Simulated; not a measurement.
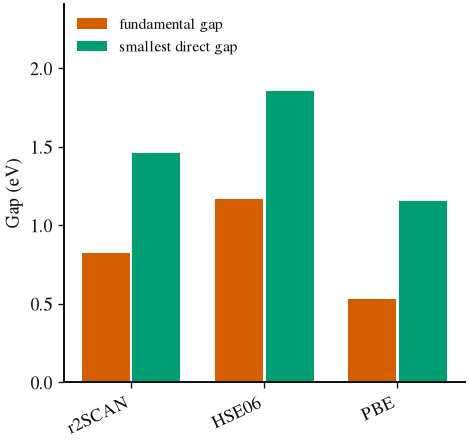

Gaps of SnSe2, space group P-3m1 (No. 164), 3 atoms in the cell, 1T (CdI2) bulk type, epitaxial (xy) strain −2.0%, at several levels of theory on one cell (plane waves and PAW; edges over the mesh and the special points).

How does the gap depend on the level, and does its kind change?

Answer. In rising order: PBE 0.53 eV, r2SCAN 0.83 eV and HSE06 1.17 eV. It is indirect at every level.

Time and hardware: 3 timed runs behind this (inputs of 3 atoms) took 1.4 to 64 s of wall time each, on 2 threads of AMD EPYC 9R45 (Zen 5). The hosts were shared with other jobs. The program was a development build.
